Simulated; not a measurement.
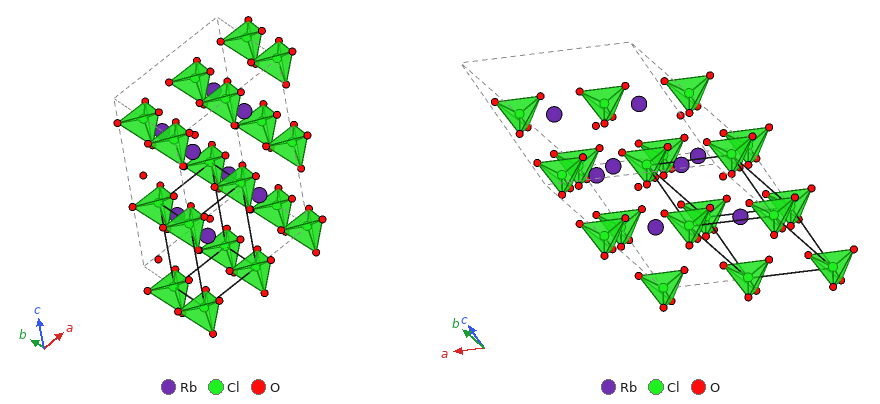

Polyhedra are drawn about Cl (bonds: Cl–O below 2.1 Å); other atoms are plain spheres. Two views of the same piece.

System RbClO₄; source of the atomic positions: a model structure set up as the input of an electronic-structure calculation (not necessarily at equilibrium).

What figure surrounds each Cl atom, and how are these polyhedra linked?

Cl: ClO4 tetrahedron. The tetrahedra are isolated from each other. Their corner atoms also have Rb as close neighbours (those links are not drawn).
